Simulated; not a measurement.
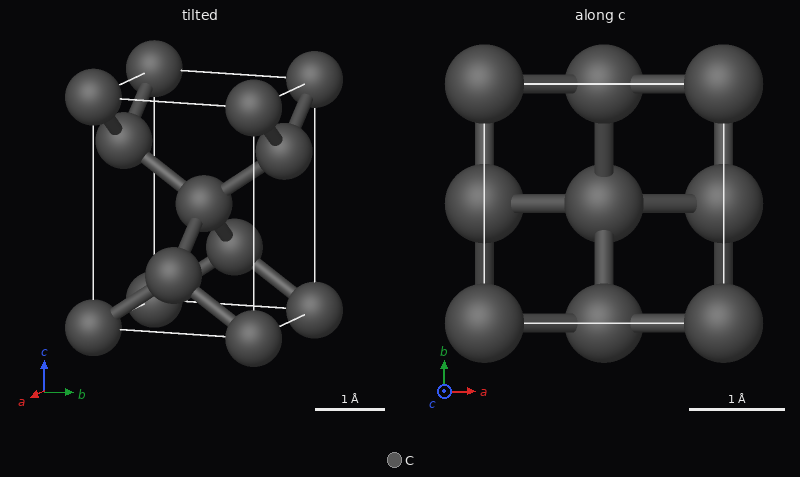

We look at a ball-and-stick model of the crystal slightly off an axis and along the c axis. Lines trace the edges of the conventional unit cell.

C, space group I4_1/amd (No. 141), a = 2.517 Å, b = 2.517 Å, c = 3.441 Å, α = 90.00°, β = 90.00°, γ = 90.00°. It derives from a structure type filled with this element by a generator (whether the element takes this form wasn't checked). The cell was then strained or its atoms displaced on purpose. An electronic-structure calculation with the program was run on it.

This one geometry was computed with an electronic-structure code (DFT, plane waves, PAW) at three levels of theory: HSE06, r2SCAN and PBE. It was relaxed with r2SCAN and then strained.

Question: Which level gives the highest pressure at this volume, and what does that say about its equilibrium volume?

Answer: Highest: PBE (20.4 GPa), which points to the largest equilibrium volume. Lowest, with the smallest volume: HSE06 (10.5 GPa). Levels within 0.5 GPa of each other can't be told apart.

Question: How does the band gap change with the level of theory?

Answer: PBE: a gap of 3.38 eV, indirect; r2SCAN: a gap of 3.55 eV, indirect; HSE06: a gap of 4.46 eV, indirect.

Question: Collect the results in a table.

Answer:
| level | cutoff (eV) | k-mesh of the run's cell | gap (eV) | pressure (GPa) |
| --- | --- | --- | --- | --- |
| HSE06 | 420 | 8×8×8 | 4.46 | 10.5 |
| r2SCAN | 500 | 12×12×12 | 3.55 | 16.3 |
| PBE | 420 | 12×12×12 | 3.38 | 20.4 |

Gaps are taken on the k-mesh, the band path or extra points of each run.

Wall-clock times with 2 atoms in the input: PBE single point, 0.42 s; r2SCAN single point, 0.78 s; HSE06 single point, 6.6 s. They ran on 4 threads (processor not recorded). The times give a sense of scale, and aren't a controlled comparison. The program was a development build.
